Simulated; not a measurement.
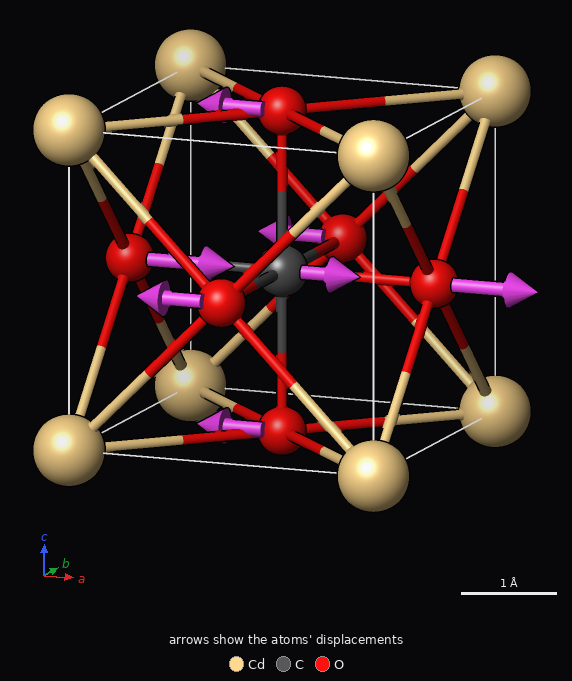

One vibrational mode of crystalline CdCO$_{3}$ (a generated structure) at a fixed volume at the zone centre. The pink arrows are the displacements of the atoms (eigenvector over the root of the mass), of arbitrary overall length and sign. The picture is a ball-and-stick view of the cell of the calculation, seen slightly off an axis.

Computed with DFT PBEsol, scalar-relativistic, plane waves, PAW. Set-up: plane-wave cutoff 420 eV; k-point mesh 10 × 10 × 10; occupations fermi dirac; smearing width 0.15 eV; no spin polarisation.

The frequencies depend somewhat on the k-mesh and the smearing.

> What mode is this, and where does it lie in the spectrum?

This is the T₁u mode (triply degenerate; one member of the set is drawn) at 462 cm⁻¹, the highest optical level (1 lower level is imaginary, so the structure is unstable), infrared-active by symmetry. The Cd atoms hardly move; all motion is along a; the kinetic energy is shared as O 86 %, C 14 %. The crystal is a metal, so free carriers screen the infrared response.

The PBEsol phonon run behind this took 2.6 min of wall time on one thread of Intel Xeon at 2.5 GHz (Skylake/Cascade Lake), with a peak memory of 0.95 GiB. Command: `dft run input.yaml --threads 1 --pin off --max-ram 2560MiB --backend cpu --events-out ev --progress --plain --runs-dir out`. The host was shared, and the program was a development build.
